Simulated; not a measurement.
**Two runs on SrO**

System: SrO (Fm-3m, 2 atoms in the cell).
Method of the first run: DFT, PBE, plane waves, PAW, no spin polarisation.

The structure was built on a prototype by a generator. The geometry comes from this level: PBE. Text and figures count atoms from 1; the logs count them from 0 in places.

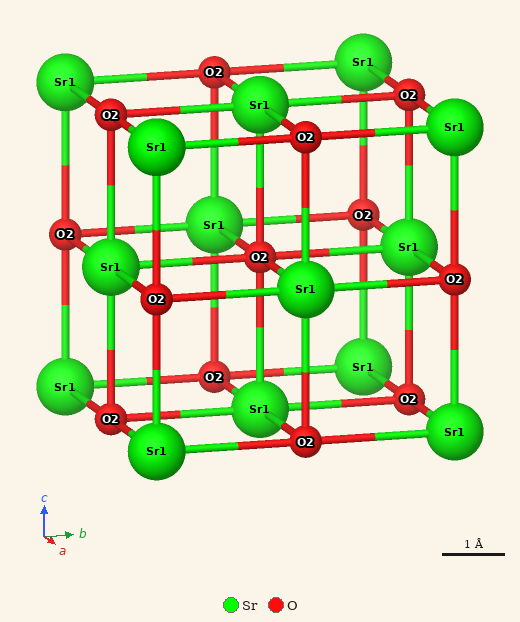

Fig. 1: The input geometry (ball-and-stick view of the cell 4 times as large as that of the calculation, set on its symmetry axes, seen slightly off an axis; atoms are numbered from 1 in the order of the input).

Input, the first run:
```yaml
crystal:
  lattice:
    - [0.0, 2.5442532982, 2.5442532982]
    - [2.5442532982, 0.0, 2.5442532982]
    - [2.5442532982, 2.5442532982, 0.0]
  atoms:
    - { symbol: Sr, position: [0.0, 0.0, 0.0] }
    - { symbol: O, position: [0.5, 0.5, 0.5] }
kpoints:
  mp_grid: { grid: [8, 8, 8] }
hamiltonian:
  xc: pbe
scf:
  occupations: { method: fixed }
  n_extra_bands: 4
output:
  forces: true
  stress: true
  eigenvalues: true
```

Launched with:
```bash
dft run input.yaml --threads 2 --pin off --max-ram 3686MiB --backend cpu --events-out ev --progress --plain --runs-dir out
```

Hardware: 2 threads of Arm Neoverse V2, 24 GiB of memory available, shared host.

Output, shortened to warnings, some set-up lines, iterations and results (the first run):
```
Basis set: ecut = 420 eV, 645 PW (Γ), exchange–correlation on 50×50×50 points (8 copies of the dense FFT grid, shifted against one another)
Symmetry: 48 space group operations
k-points: 29 of 512
Initial density: superposition of atomic densities (neutral atoms: chi_scale 0, normalization atom), corrected by the library's trained network
[...]
SCF iter   1: F=—  HF=-4114.590843 eV  |F-HF|=—  |Δ(HF+E_count)|=         —  Δρ=3.94e-4  dr2=1.60e-5  ethr=1.77e-3  ⟨swp⟩=6.0  Hψ=2247  notcnv=0  defer=52
SCF iter   2: F=—  HF=-4114.591096 eV  |F-HF|=—  |Δ(HF+E_count)|=   2.52e-4  Δρ=2.58e-4  dr2=1.33e-5  ethr=9.99e-8  ⟨swp⟩=3.8  Hψ=1106  notcnv=0  defer=56
SCF iter   3: F=—  HF=-4114.591160 eV  |F-HF|=—  |Δ(HF+E_count)|=   6.45e-5  Δρ=4.12e-4  dr2=4.83e-5  ethr=8.33e-8  ⟨swp⟩=2.3  Hψ=562  notcnv=0  defer=56  recentre
SCF iter   4: F=—  HF=-4114.591150 eV  |F-HF|=—  |Δ(HF+E_count)|=   1.03e-5  Δρ=9.20e-5  dr2=1.69e-6  ethr=8.33e-8  ⟨swp⟩=2.0  Hψ=447  notcnv=0  defer=56
SCF iter   5: F=-4114.591153 eV  HF=-4114.591153 eV  |F-HF|=4.30e-8  |Δ(HF+E_count)|=   2.69e-6  Δρ=1.75e-5  dr2=5.96e-8  ethr=1.05e-8  ⟨swp⟩=2.0  Hψ=435  notcnv=0  defer=56
SCF iter   6: F=-4114.591153 eV  HF=-4114.591153 eV  |F-HF|=9.59e-9  |Δ(HF+E_count)|=   8.32e-8  Δρ=6.20e-6  dr2=1.15e-8  ethr=3.73e-10  ⟨swp⟩=8.2  Hψ=2230  notcnv=0
SCF 1 converged in 6 iterations: F = -4114.591153 eV  dr2 = 1.15e-8
SCF converged after 6 iterations
Free energy (F): -4114.591153 eV
Harris-Foulkes:  -4114.591153 eV  (|F-HF|=9.59e-9)
Internal energy: -4114.591153 eV  (E = F + TS)
E sigma→0 (E₀):  -4114.591153 eV
Fermi energy:    8.286584 eV
--- Per-component energies (eV) ---
  E_band       = -51.511580
  E_kinetic    = 424.506785
  E_local      = -849.188025  (includes V_loc(G=0)·N_el)
  E_nonlocal   = 250.351640
  E_hartree    = 229.328904
  E_xc         = -249.851236
  E_vxc        = -259.814133  (∫ρ·V_xc dr)
  E_paw        = -2852.455550  (= ΣΔE_a)
  E_vpaw       = -76.025968  (= ΣTr[D̂ρ^β])
  E_aug_tail   = 0.002445  (compensation charges beyond the density's cutoff)
  E_ewald      = -1067.286117
  E_smearing   = -0.000000  (= −TS)
  E_closure    = -0.000000  (closes the sum)
  Σ components = -4114.591153   (vs F -4114.591153, Δ=0.00e0)
--- Forces (eV/Å), atoms counted from 1 ---
  atom   1  Sr    -0.00000000     0.00000000    -0.00000000
  atom   2  O      0.00000000    -0.00000000     0.00000000
  max |Σ_I F_I| component: 1.81e-29 eV/Å
--- Stress (GPa, compression-positive) ---
        6.039440      -0.000000       0.000000
       -0.000000       6.039440      -0.000000
       -0.000000       0.000000       6.039440
  P = ⅓ Tr σ = 6.0394 GPa (60.394 kbar)
```

For the second run the input was changed thus:
```diff
-    - [0.0, 2.5442532982, 2.5442532982]
-    - [2.5442532982, 0.0, 2.5442532982]
-    - [2.5442532982, 2.5442532982, 0.0]
+    - [0.0, 2.5972737625, 2.5972737625]
+    - [2.5972737625, 0.0, 2.5972737625]
+    - [2.5972737625, 2.5972737625, 0.0]
```

How does the second run compare with the first run?

With the same functional and potentials, the second run lies 18.8 meV per atom lower. The pressure goes from 6.04 to 0.02 GPa. The volume per atom goes from 16.47 to 17.52 Å³. The cell is scaled evenly with the atoms at fixed fractional positions, so −ΔP/Δ ln V estimates the bulk modulus midway between the two volumes: about 97 GPa. The number of SCF iterations is the same. The plane waves at Γ go from 645 to 701.

Output, shortened to warnings, some set-up lines, iterations and results (the second run):
```
Basis set: ecut = 420 eV, 701 PW (Γ), exchange–correlation on 50×50×50 points (8 copies of the dense FFT grid, shifted against one another)
Symmetry: 48 space group operations
k-points: 29 of 512
Initial density: superposition of atomic densities (neutral atoms: chi_scale 0, normalization atom), corrected by the library's trained network
[...]
SCF iter   1: F=—  HF=-4114.628188 eV  |F-HF|=—  |Δ(HF+E_count)|=         —  Δρ=3.71e-4  dr2=6.35e-6  ethr=1.77e-3  ⟨swp⟩=5.7  Hψ=2216  notcnv=0  defer=50
SCF iter   2: F=—  HF=-4114.628659 eV  |F-HF|=—  |Δ(HF+E_count)|=   4.71e-4  Δρ=4.83e-4  dr2=7.87e-5  ethr=3.97e-8  ⟨swp⟩=4.2  Hψ=1207  notcnv=0  defer=56
SCF iter   3: F=—  HF=-4114.628690 eV  |F-HF|=—  |Δ(HF+E_count)|=   3.10e-5  Δρ=3.37e-4  dr2=2.72e-5  ethr=3.97e-8  ⟨swp⟩=3.0  Hψ=638  notcnv=0  defer=56
SCF iter   4: F=—  HF=-4114.628708 eV  |F-HF|=—  |Δ(HF+E_count)|=   1.83e-5  Δρ=1.67e-4  dr2=7.68e-6  ethr=3.97e-8  ⟨swp⟩=2.0  Hψ=435  notcnv=0  defer=56
SCF iter   5: F=—  HF=-4114.628710 eV  |F-HF|=—  |Δ(HF+E_count)|=   1.57e-6  Δρ=2.36e-5  dr2=1.67e-7  ethr=3.97e-8  ⟨swp⟩=2.0  Hψ=435  notcnv=0  defer=56
SCF iter   6: F=-4114.628710 eV  HF=-4114.628710 eV  |F-HF|=2.84e-8  |Δ(HF+E_count)|=   1.94e-9  Δρ=1.00e-5  dr2=3.46e-8  ethr=6.25e-10  ⟨swp⟩=10.1  Hψ=2074  notcnv=0
SCF 1 converged in 6 iterations: F = -4114.628710 eV  dr2 = 3.46e-8
SCF converged after 6 iterations
Free energy (F): -4114.628710 eV
Harris-Foulkes:  -4114.628710 eV  (|F-HF|=2.84e-8)
Internal energy: -4114.628710 eV  (E = F + TS)
E sigma→0 (E₀):  -4114.628710 eV
Fermi energy:    7.607940 eV
--- Per-component energies (eV) ---
  E_band       = -63.885480
  E_kinetic    = 422.144878
  E_local      = -878.421704  (includes V_loc(G=0)·N_el)
  E_nonlocal   = 250.054043
  E_hartree    = 238.487726
  E_xc         = -249.125572
  E_vxc        = -258.827588  (∫ρ·V_xc dr)
  E_paw        = -2852.271793  (= ΣΔE_a)
  E_vpaw       = -75.816075  (= ΣTr[D̂ρ^β])
  E_aug_tail   = 0.002366  (compensation charges beyond the density's cutoff)
  E_ewald      = -1045.498654
  E_smearing   = -0.000000  (= −TS)
  E_closure    = -0.000000  (closes the sum)
  Σ components = -4114.628710   (vs F -4114.628710, Δ=0.00e0)
--- Forces (eV/Å), atoms counted from 1 ---
  atom   1  Sr    -0.00000000    -0.00000000    -0.00000000
  atom   2  O      0.00000000    -0.00000000     0.00000000
  max |Σ_I F_I| component: 3.15e-29 eV/Å
--- Stress (GPa, compression-positive) ---
        0.023210      -0.000000      -0.000000
       -0.000000       0.023210      -0.000000
        0.000000       0.000000       0.023210
  P = ⅓ Tr σ = 0.0232 GPa (0.232 kbar)
```

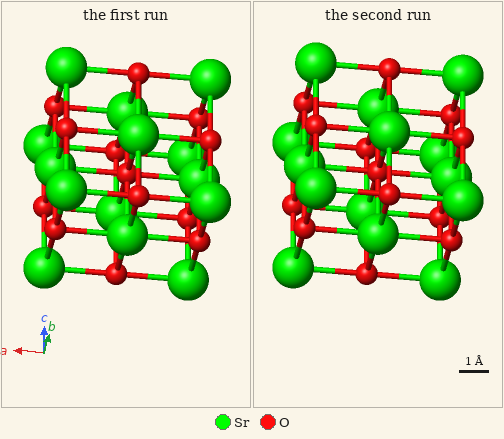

Fig. 2: The two input geometries at one scale (ball-and-stick view of the cell 4 times as large as that of the calculation, set on its symmetry axes, seen at an oblique angle). The atoms keep their places relative to the cell (all moves are under 0.005 Å). Cell: a = b = c 5.089 → 5.195 Å (+2.1 %). Volume +6.4 %. Among the contacts that change: O–Sr 2.544 → 2.597 Å.

The two runs side by side:

| quantity | the first run | the second run |
| --- | --- | --- |
| outcome | converged | converged |
| free energy per atom (eV) | −2057.2956 | −2057.3144 |
| gap on the mesh (eV) | 3.30 | 3.33 |
| pressure (GPa) | 6.04 | 0.02 |
| volume per atom (Å³) | 16.47 | 17.52 |
| largest force (eV/Å) | 0.000 | 0.000 |
| SCF iterations | 6 | 6 |
| irreducible k-points | 29 | 29 |
| plane waves at Γ | 645 | 701 |

For the first run: The cell is under a pressure of 6.0 GPa at this level, so it is not at its volume of zero pressure.

Time and hardware: of two timed runs behind this (PBE single point; inputs of 2 atoms), the shorter needed 0.47 s of wall time and the longer 0.52 s, on 2 threads of Arm Neoverse V2. The machines were shared with other jobs. The program was a development build.
